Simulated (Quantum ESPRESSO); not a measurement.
Consider SnO.

```yaml
crystal:
  lattice:
    - [3.13193, 0.00000, 0.00000]
    - [0.00000, 3.13193, 0.00000]
    - [0.00000, 0.00000, 3.13193]
  atoms:
    - { symbol: Sn, position: [0.00000, 0.00000, 0.00000] }
    - { symbol: O, position: [0.50000, 0.50000, 0.50000] }
```

Space group Pm-3m; a generated structure, not necessarily the stable one.

Computed with Quantum ESPRESSO, Kohn-Sham DFT of a periodic cell, PBE, SSSP 1.3 efficiency PBE.

**What will maps of the valence pseudo-density show?**

Sn–O (2.71 Å): ρ at the midpoint is about 0.2 e/Å³.

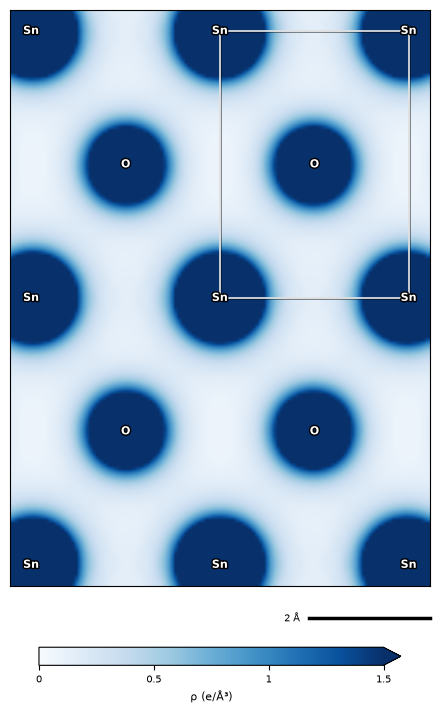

Computed valence pseudo-density on the (011) plane of the conventional cell. 

In a pseudopotential calculation such maps are meaningful between the atoms, not at the nuclei.

The PBE single point behind this (2 atoms in its input) took 20 s on one thread of Arm Neoverse V1. The host was shared, so the time is rough. Quantum ESPRESSO was version 7.5.
